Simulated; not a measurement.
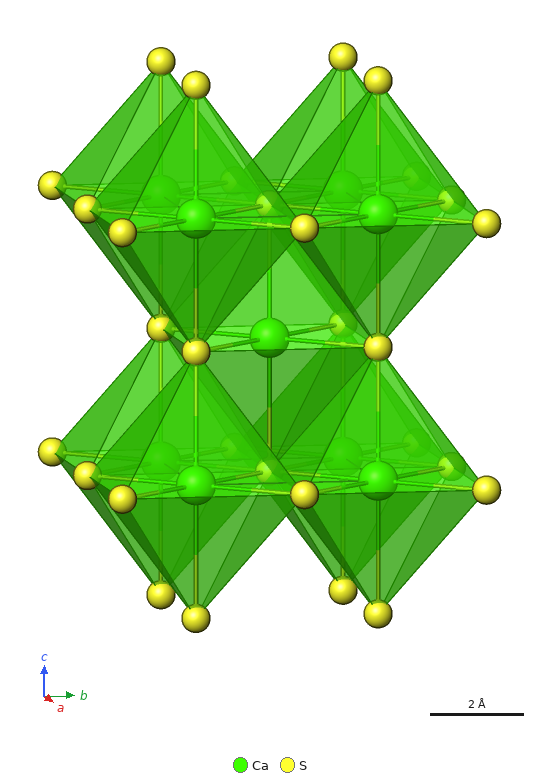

**Figure 1.** The input geometry (polyhedral view of the cell 2 times as large as that of the calculation, set on its symmetry axes, seen slightly off an axis; polyhedra are completed across the faces of the cell).

## Band-structure calculation of CaS

CaS (I4/mmm, 2 atoms in the cell), computed with DFT, PBE, plane waves, PAW, no spin polarisation.

The structure was built on a prototype by a generator. The geometry comes from this level: r2SCAN (a point of a series of strains). It belongs to a series of runs on one base structure; here: uniaxial_z strain +2.5%.

### What the program printed
```
scf.n_extra_bands = 4 over 8 filled bands (N_el = 16.0): the run solves 12 bands
Engine: dft, aarch64-unknown-linux-gnu
Pseudopotentials: kind: paw
Pseudopotential: Ca, paw, valence charge 10, recommended cutoff 420 eV (normal), Ca.paw
Pseudopotential: S, paw, valence charge 6, recommended cutoff 420 eV (normal), S.paw
Functional definition: PBE
  parameter kappa = 0.804
  parameter beta = 0.06672455060314922
  exchange = pbe_x(kappa = kappa, mu = beta*pi^2/3)
  correlation = pbe_c(beta = beta)
Crystal: 2 atoms, lattice volume = 47.353 Å³
Basis set: ecut = 420 eV, 925 PW (Γ), exchange–correlation on 60×60×54 points (8 copies of the dense FFT grid, shifted against one another)
Bands: 12, of which v1, the nominal top of the filled ones, is band 8 counted from 1 (7 counted from 0)
Symmetry: 16 space group operations
Space group: I4/mmm (ITA 139), of the structure as read, at distance tolerance 3.6e-5 Å
k-points: 59 of 512
Non-local potential: Ca, projectors of the file, l = 0: 3, l = 1: 2, l = 2: 2
Non-local potential: S, projectors of the file, l = 0: 2, l = 1: 2, l = 2: 2
PAW form: soft (Blöchl's): semilocal exchange-correlation on the pseudo side does not see the compensation charge
PAW one-centre angular grid: Ca, 110 points (default); XC on 64 Gauss nodes
PAW one-centre angular grid: S, 110 points (default); XC on 64 Gauss nodes
Initial density: superposition of atomic densities (neutral atoms: chi_scale 0, normalization atom), corrected by the library's trained network
Initial wavefunctions: pseudopotential atomic-orbital guess
Functional: x = pbe(κ = 0.804, μ = 0.2195149727645171), c = pbe(β = 0.06672455060314922)
SCF iter   1: F=—  HF=-2723.254662 eV  |F-HF|=—  |Δ(HF+E_count)|=         —  Δρ=3.99e-4  dr2=5.59e-5  ethr=1.77e-3  ⟨swp⟩=7.6  Hψ=5153  notcnv=0
preconditioner: auto → none  [insulator: Δε(μ)=2.403 eV  Ē_g=9.146 eV  σ=0.020 eV  W_gap=1.00  n_scr=14 (ndim 8)  ℏωp=15.3 eV  f_vac=0.000  D(μ)=0.00/eV (n_scr^D=0)  ε∞_Penn≈3.8]
SCF iter   2: F=—  HF=-2723.254580 eV  |F-HF|=—  |Δ(HF+E_count)|=   8.17e-5  Δρ=3.28e-4  dr2=8.78e-5  ethr=3.49e-7  ⟨swp⟩=3.0  Hψ=1869  notcnv=0
SCF iter   3: F=—  HF=-2723.254571 eV  |F-HF|=—  |Δ(HF+E_count)|=   9.45e-6  Δρ=9.05e-5  dr2=1.54e-6  ethr=3.49e-7  ⟨swp⟩=2.1  Hψ=965  notcnv=0
SCF iter   4: F=—  HF=-2723.254581 eV  |F-HF|=—  |Δ(HF+E_count)|=   1.06e-5  Δρ=4.45e-5  dr2=5.50e-7  ethr=9.63e-9  ⟨swp⟩=2.0  Hψ=1104  notcnv=0
iter 5 did not close the SCF: its close was put off for the readings that it lacked (scf_convergence_deferred on its scf_iter line)
SCF iter   5: F=-2723.254584 eV  HF=-2723.254584 eV  |F-HF|=4.74e-8  |Δ(HF+E_count)|=   2.41e-6  Δρ=1.04e-5  dr2=7.32e-8  ethr=3.44e-9  ⟨swp⟩=2.0  Hψ=1118  notcnv=0
SCF iter   6: F=-2723.254584 eV  HF=-2723.254584 eV  |F-HF|=3.73e-9  |Δ(HF+E_count)|=   9.10e-9  Δρ=3.28e-6  dr2=6.63e-9  ethr=4.57e-10  ⟨swp⟩=2.6  Hψ=2352  notcnv=0
SCF 1 converged in 6 iterations: F = -2723.254584 eV  dr2 = 6.63e-9
  greatest PAW one-centre occupation: 0.995 electrons in one spin orbital (limit 2), on the Ca atom at site 0 (counted from 0), in its partial waves of l = 0
```

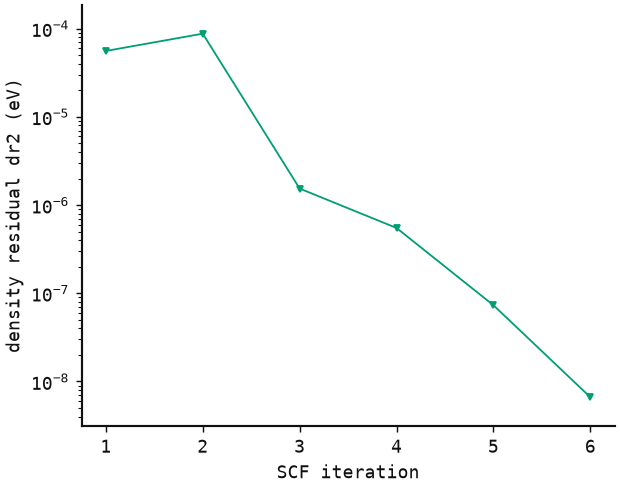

**Figure 2.** Convergence of the self-consistent field: density residual dr2 against the SCF iteration. The residual falls almost steadily, with no more than small rises.

```
NSCF: frozen V_eff on 7 k-points
SCF converged after 6 iterations
Free energy (F): -2723.254584 eV
Harris-Foulkes:  -2723.254584 eV  (|F-HF|=3.73e-9)
Internal energy: -2723.254584 eV  (E = F + TS)
E sigma→0 (E₀):  -2723.254584 eV
Fermi energy:    6.920859 eV
--- Per-component energies (eV) ---
  E_band       = -139.019423
  E_kinetic    = 385.841535
  E_local      = -835.061648  (includes V_loc(G=0)·N_el)
  E_nonlocal   = 91.598163
  E_hartree    = 274.259652
  E_xc         = -235.780640
  E_vxc        = -260.494343  (∫ρ·V_xc dr)
  E_paw        = -1458.629226  (= ΣΔE_a)
  E_vpaw       = -69.422955  (= ΣTr[D̂ρ^β])
  E_aug_tail   = -0.000004  (compensation charges beyond the density's cutoff)
  E_ewald      = -945.482416
  E_smearing   = -0.000000  (= −TS)
  E_closure    = -0.000000  (closes the sum)
  Σ components = -2723.254584   (vs F -2723.254584, Δ=0.00e0)
--- Forces (eV/Å), atoms counted from 1 ---
  atom   1  Ca    -0.00000000     0.00000000     0.00000000
  atom   2  S      0.00000000     0.00000000     0.00000000
  max |Σ_I F_I| component: 5.52e-30 eV/Å
--- Stress (GPa, compression-positive) ---
       -0.103122       0.000000       0.000000
        0.000000      -0.103122      -0.000000
        0.000000       0.000000      -2.254111
  P = ⅓ Tr σ = -0.8201 GPa (-8.201 kbar)
--- Band table (eV; the first three rows and the last of 59) ---
  k-point 0: bands = ["-33.5851", "-14.5673", "-14.5576", "-14.5576", "-5.5278", "5.7036", "5.7164", "5.7164", "9.6669", "9.7651", "9.9361", "9.9361"]
  k-point 1: bands = ["-33.5837", "-14.5839", "-14.5655", "-14.5589", "-5.4270", "5.0688", "5.4946", "5.5036", "9.8270", "10.0569", "10.1473", "10.4314"]
  k-point 2: bands = ["-33.5802", "-14.6360", "-14.5715", "-14.5622", "-5.1715", "3.9385", "5.0727", "5.0806", "9.9687", "10.6254", "10.6876", "11.6153"]
  k-point 58: bands = ["-33.5729", "-14.6742", "-14.5977", "-14.5977", "-4.9506", "3.4396", "4.9765", "4.9765", "8.1366", "11.2169", "11.6382", "12.3369"]
```

### File bands.tsv
```
# k_distance	band_0	band_1	band_2	band_3	band_4	band_5	band_6	band_7	band_8	band_9	band_10	band_11
# fermi_ev = 6.920859
# lock_threshold_ev = 1e-6
# [0, 0, 0] at k_distance = 0.000000
# [0.5, 0, 0.5] at k_distance = 1.103109
# [0.625, 0.25, 0.625] at k_distance = 1.488390
# [0.375, 0.375, 0.75] at k_distance = 2.161185
# [0.5, 0.5, 0.5] at k_distance = 2.825760
# [0.5, 0.25, 0.75] at k_distance = 3.596321
# [0, 0.5, 0.5] at k_distance = 4.829634
# levels_relative_to = fermi_ev
# free_energy_ev = -2723.254584
# largest_residual_norms_ev = 9.413e-4 9.773e-4 1.635e-4 9.871e-4 8.408e-4 1.414e-3 1.283e-3 1.678e-3 1.036e-3 6.111e-4 9.219e-4 1.200e-3
0.000000	-40.505969	-21.488196	-21.478464	-21.478464	-12.448676	-1.217249	-1.204484	-1.204484	2.746081	2.844223	3.015288	3.015288
1.103109	-40.492570	-21.589121	-21.529416	-21.527866	-11.844577	-3.406047	-2.044461	-1.999194	1.204885	4.331296	4.701636	5.411806
1.488390	-40.492959	-21.570255	-21.560593	-21.517445	-11.761180	-3.169327	-3.018519	-2.205946	2.466671	4.943016	5.128331	5.152927
2.161185	-40.493690	-21.576295	-21.557509	-21.507290	-11.763494	-3.237571	-3.023990	-2.171189	2.512574	5.056337	5.067857	5.163502
2.825760	-40.496067	-21.629488	-21.499743	-21.487581	-11.692224	-4.209919	-2.315028	-2.310617	3.950141	4.767550	4.882723	4.936016
3.596321	-40.493122	-21.562185	-21.553821	-21.532801	-11.743411	-2.978741	-2.911998	-2.739052	3.644272	3.646729	4.678352	5.073450
4.829634	-40.492570	-21.589121	-21.529416	-21.527866	-11.844577	-3.406047	-2.044461	-1.999194	1.204885	4.331296	4.701636	5.411806
```

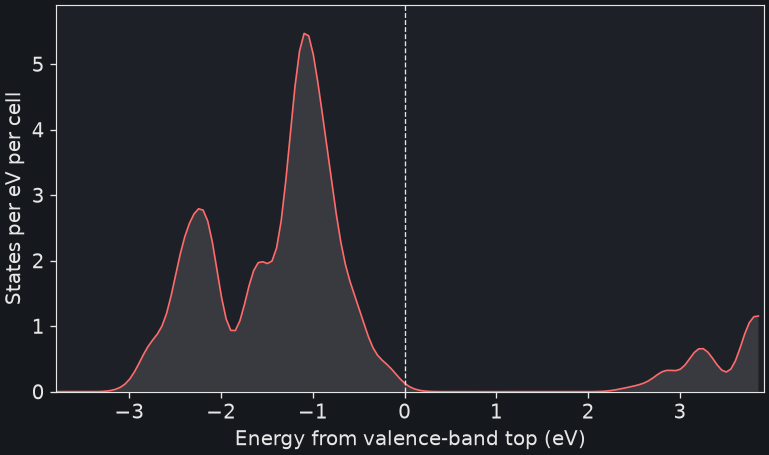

**Figure 3.** Density of states (the curve is built from the levels of the k mesh with Gaussians 0.3 eV wide, which also blur the band edges), with energies from the valence-band top. There is a gap of 2.41 eV on the k-point mesh. Small ripples come from the finite k-point mesh.

This output came from the following input.

### Input file
```yaml
crystal:
  lattice:
    - [0.0, 2.8479451006, 2.9191437281]
    - [2.8479451006, 0.0, 2.9191437281]
    - [2.8479451006, 2.8479451006, 0.0]
  atoms:
    - { symbol: Ca, position: [0.0, 0.0, 0.0] }
    - { symbol: S, position: [0.5, 0.5, 0.5] }
kpoints:
  mp_grid: { grid: [8, 8, 8] }
  band_path:
    path:
      - [0.0, 0.0, 0.0]
      - [0.5, 0.0, 0.5]
      - [0.625, 0.25, 0.625]
      - [0.375, 0.375, 0.75]
      - [0.5, 0.5, 0.5]
      - [0.5, 0.25, 0.75]
      - [0.0, 0.5, 0.5]
    npoints: 1
hamiltonian:
  xc: pbe
scf:
  occupations: { method: fermi_dirac, width: 0.02 }
  n_extra_bands: 4
output:
  forces: true
  stress: true
  eigenvalues: true
```

Launched with:
```bash
dft run input.yaml --threads 2 --pin off --max-ram 2211MiB --backend cpu --events-out ev --progress --plain --runs-dir out
```

### Key numbers

```json
{"quantity": "outcome", "value": "converged"}
{"quantity": "space group (tolerance 0.01 Å)", "value": "I4/mmm (139)"}
{"quantity": "electrons treated", "value": "16"}
{"quantity": "free energy", "value": "−2723.2546 eV"}
{"quantity": "Fermi energy", "value": "6.921 eV"}
{"quantity": "gap on the k-point mesh", "value": "2.41 eV"}
{"quantity": "pressure", "value": "−0.82 GPa"}
{"quantity": "largest force (length of the vector)", "value": "under 0.001 eV/Å"}
{"quantity": "hardware", "value": "2 threads of Arm Neoverse V1, 24 GiB of memory available, shared host"}
{"quantity": "wall time", "value": "1.4 s (CPU time 2.7 s)"}
{"quantity": "peak memory", "value": "0.31 GiB"}
```
